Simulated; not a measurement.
System: Cs (space group Fm-3m).

Method: plane-wave DFT, scalar-relativistic PAW made under PBE with cores redone for the functional, no dispersion; the given relaxed cell is scaled uniformly, energy at zero smearing counts from the unscaled cell, pressure at the given Fermi-Dirac smearing is positive in compression. All runs: no spin polarisation.

| setting | value |
| --- | --- |
| wave cutoff | 420 eV |
| smearing width | 0.1 eV |

Settings that differ: revPBE: k mesh 8×8×8; LDA: k mesh 9×9×9; V(given) differs: revPBE 128.75 Å³/atom, LDA 96.17 Å³/atom.

Predict the pressure against V/V(given), with one curve for each functional. The cases: revPBE; LDA.

The fitted equilibrium volumes, smallest first, are LDA 96.2, revPBE 130.0 Å³/atom. The fitted bulk moduli, smallest first, are revPBE 1.67, LDA 2.48 GPa. For revPBE, the pressure falls from 0.29 GPa at V/V(given) 0.88 to −0.14 GPa at 1.12, and changes sign near 1.01. For LDA, the pressure falls from 0.37 GPa at V/V(given) 0.88 to −0.23 GPa at 1.12, and changes sign near 1.00.

revPBE:
| V/V(given) | pressure (GPa) |
| --- | --- |
| 0.88 | 0.29 |
| 0.92 | 0.18 |
| 0.96 | 0.09 |
| 1.00 | 0.02 |
| 1.04 | −0.04 |
| 1.08 | −0.10 |
| 1.12 | −0.14 |

LDA:
| V/V(given) | pressure (GPa) |
| --- | --- |
| 0.88 | 0.37 |
| 0.92 | 0.23 |
| 0.96 | 0.10 |
| 1.00 | 0.00 |
| 1.04 | −0.09 |
| 1.08 | −0.17 |
| 1.12 | −0.23 |

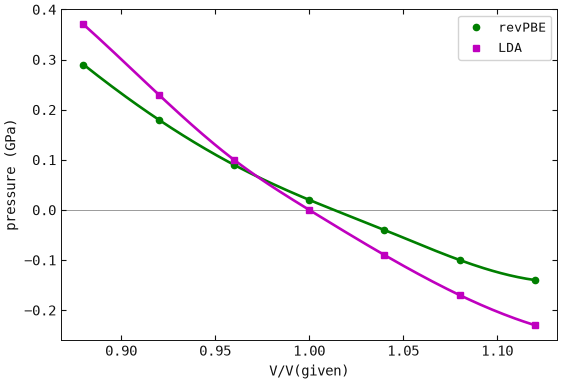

Cost: 14 timed runs behind this needed 1.1 to 2.4 s of wall time each (median 1.6 s), on 2 threads of Arm Neoverse N1 (where recorded). Some hosts were shared, so the times are rough. The program was a development build.
